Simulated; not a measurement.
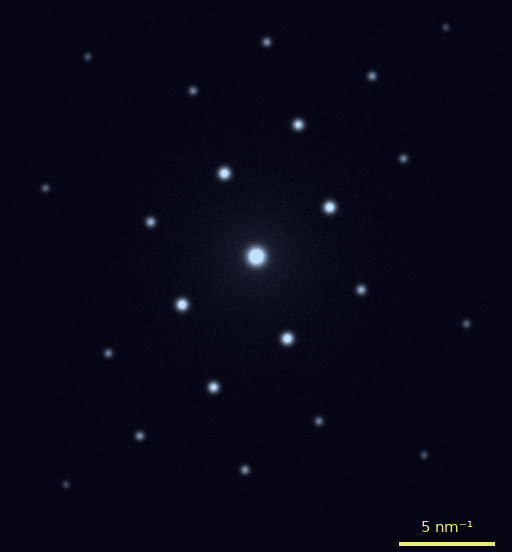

Computed electron diffraction pattern, 200 kV, single scattering only, B = 0.8 Å².

Candidate phases (model or computed cells):
A. C, space group P6_3/mmc (No. 194), a = 2.458 Å, c = 8.198 Å (hexagonal axes)
B. Co, space group P6_3/mmc (No. 194), a = 2.492 Å, c = 4.030 Å (hexagonal axes)
C. W, space group P6_3/mmc (No. 194), a = 2.750 Å, c = 4.942 Å (hexagonal axes)
D. Ru, space group P6_3/mmc (No. 194), a = 2.72 Å, c = 4.30 Å (hexagonal axes)

Identify the phase and the zone axis.

Candidate C (W), along [211] or an equivalent direction. The spots form a centred rectangular net with both shortest vectors at d = 2.15 Å, 77.4° apart. They index as 0 1 -1 and -1 1 1; no zone of the other candidates with indices up to 3 has this net. Some points of the net are extinct or too weak to see.

Cost: 4 timed runs behind this (inputs of 2 to 4 atoms) took 9 s to 1.7 min of wall time each, on 2 to 4 threads (processor not recorded). The program was a development build.
